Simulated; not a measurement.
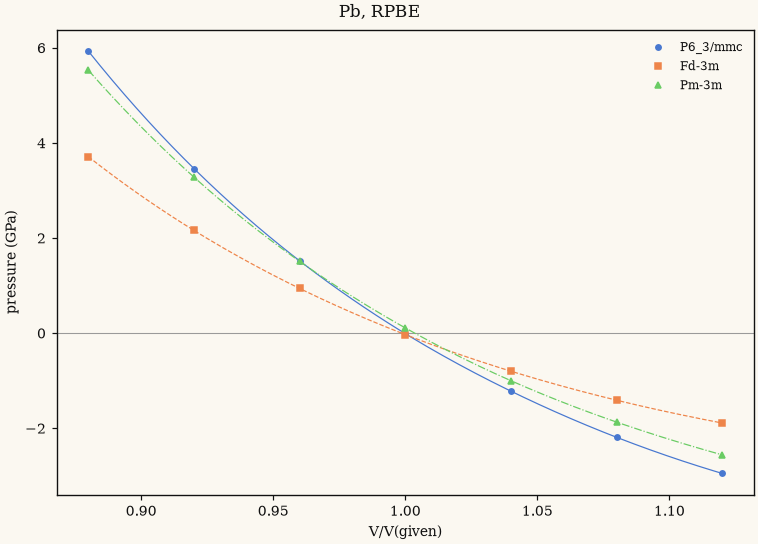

The picture above shows the pressure against V/V(given), with one curve for each structure, for Pb.

Calculation: plane-wave DFT, scalar-relativistic PAW made under PBE with cores redone for the functional, no dispersion; the given relaxed cell is scaled uniformly, energy at zero smearing counts from the unscaled cell, pressure at the given Fermi-Dirac smearing is positive in compression. Level: RPBE, no spin polarisation.

| setting | value |
| --- | --- |
| wave cutoff | 420 eV |
| smearing width | 0.1 eV |

Settings that differ: P6_3/mmc: k mesh 11×11×3; Fd-3m: k mesh 9×9×9; Pm-3m: k mesh 11×11×11; V(given) differs: P6_3/mmc 33.21 Å³/atom, Fd-3m 46.07 Å³/atom, Pm-3m 35.83 Å³/atom.

Q: Order the curves by fitted bulk modulus, smallest first.

A: Fd-3m 22.0, Pm-3m 30.8, P6_3/mmc 34.1 GPa.

Q: For P6_3/mmc: how does the pressure vary with V/V(given)?

A: It falls from 5.93 GPa at V/V(given) 0.88 to −2.95 GPa at 1.12, and changes sign near 1.00.

The computed values:

P6_3/mmc:
| V/V(given) | pressure (GPa) |
| --- | --- |
| 0.88 | 5.93 |
| 0.92 | 3.46 |
| 0.96 | 1.52 |
| 1.00 | −0.01 |
| 1.04 | −1.22 |
| 1.08 | −2.19 |
| 1.12 | −2.95 |

Fd-3m:
| V/V(given) | pressure (GPa) |
| --- | --- |
| 0.88 | 3.71 |
| 0.92 | 2.16 |
| 0.96 | 0.94 |
| 1.00 | −0.03 |
| 1.04 | −0.80 |
| 1.08 | −1.41 |
| 1.12 | −1.89 |

Pm-3m:
| V/V(given) | pressure (GPa) |
| --- | --- |
| 0.88 | 5.53 |
| 0.92 | 3.28 |
| 0.96 | 1.51 |
| 1.00 | 0.11 |
| 1.04 | −1.00 |
| 1.08 | −1.87 |
| 1.12 | −2.56 |

Timing: 21 timed runs behind this (RPBE equation of state) took 0.79 to 6.1 s of wall time each (median 1.6 s), on 2 threads of Arm Neoverse V1 or Arm Neoverse V2. Launch command of the longest: `dft run input.yaml --threads 2 --pin off --max-ram 5120MiB --backend cpu --events-out ev --progress --plain --runs-dir out`. The hosts were shared, and the program was a development build.
